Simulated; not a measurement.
```yaml
crystal:
  lattice:
    - [2.72540, 2.72540, 0.00000]
    - [-2.72540, 2.72540, 0.00000]
    - [0.00000, 0.00000, 5.50531]
  atoms:
    - { symbol: Ga, position: [0.00000, 0.00000, 0.00000] }
    - { symbol: Ga, position: [0.50000, 0.50000, 0.50000] }
    - { symbol: P, position: [0.50000, 0.00000, 0.25000] }
    - { symbol: P, position: [0.00000, 0.50000, 0.75000] }
```

Space group I-4m2; started from the zincblende prototype, which need not be the ambient phase; changed on purpose from its base cell (uniaxial z strain +1.0%).

The calculation used DFT, r2SCAN, plane waves, PAW.

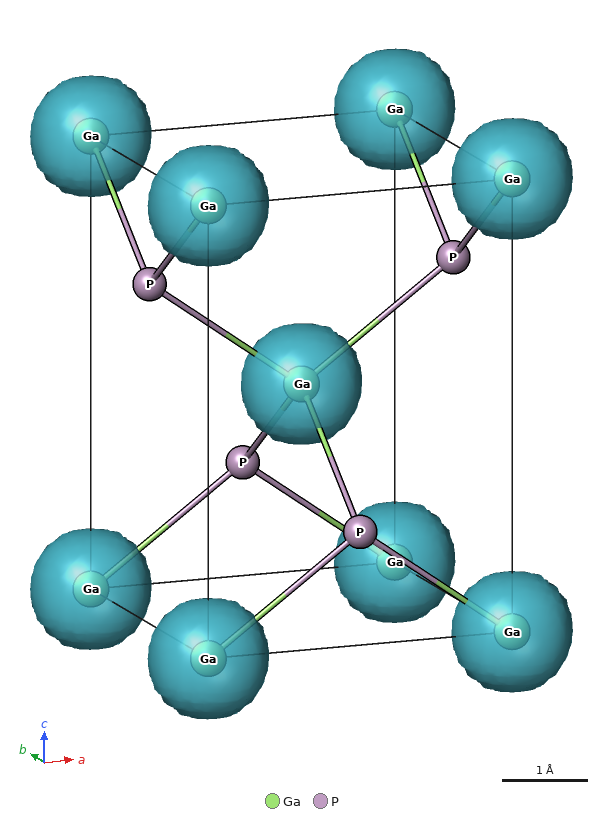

GaP. Isosurface of the valence charge density (pseudo) at 1 e/Å³ (cyan), seen slightly off an axis. Sticks mark near contacts.

Core electrons are frozen (PAW), and the valence fields are smoothed inside the atomic spheres.

**Which contacts does the surface bridge?**

At this value the density breaks into separate islands; it holds about 50 % of the electrons treated as valence (semicore included). It bridges none of the near contacts. It is pinched off along the sampled Ga–P (2.37 Å) contacts. On the grid the lowest density along these lines, outside the cores, is 0.53 e/Å³ (Ga–P, 2.37 Å).

**Metal or insulator at this level of theory?**

It is gapped, with a Kohn–Sham gap of 1.8 eV at the computed k-points (the band edges may lie off the mesh, which would make the gap smaller).

Timing: the r2SCAN single point behind this (2 atoms in its input) took 3.7 s of wall time on 2 threads of AMD EPYC 7R13 (Zen 3), with a peak memory of 0.61 GiB. Launch command: `dft run input.yaml --threads 2 --pin off --max-ram 29491MiB --backend cpu --events-out ev --progress --plain --runs-dir out`. The host was shared with other jobs. The program was a development build.
